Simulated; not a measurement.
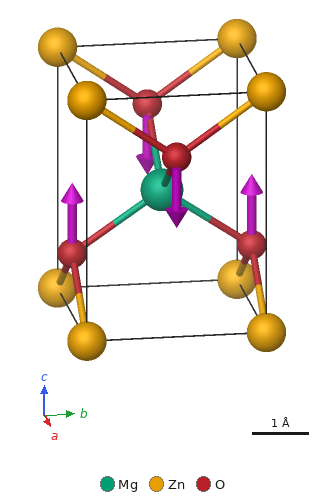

One vibrational mode of solid MgZnO$_{2}$ (a generated structure) at the zone centre. The purple arrows are the displacements of the atoms (eigenvector over the root of the mass), of arbitrary overall length and sign. A ball-and-stick model of the cell of the calculation, seen from a free direction.

The calculation used an electronic-structure code, DFT PBE, scalar-relativistic, plane waves, PAW. Settings: plane-wave cutoff 420 eV; k-point mesh 8 × 8 × 6; occupations fixed; no spin polarisation.

Frequencies are those without the non-analytic (LO–TO) term.

**Describe the mode and give its frequency.**

This is the A₁ mode at 63.3 meV, optical level 5 of 6, counted from below, Raman-active by symmetry. The Mg and Zn atoms stay at rest; all motion is along c; atoms of one kind move against one another, with no net shift of their sublattice.

Timing: the PBE phonon run behind this took 10 min (wall time) on one thread of Intel Xeon at 2.7 GHz, with a peak memory of 1.1 GiB. The host was shared, so the time is rough. The program was a development build.
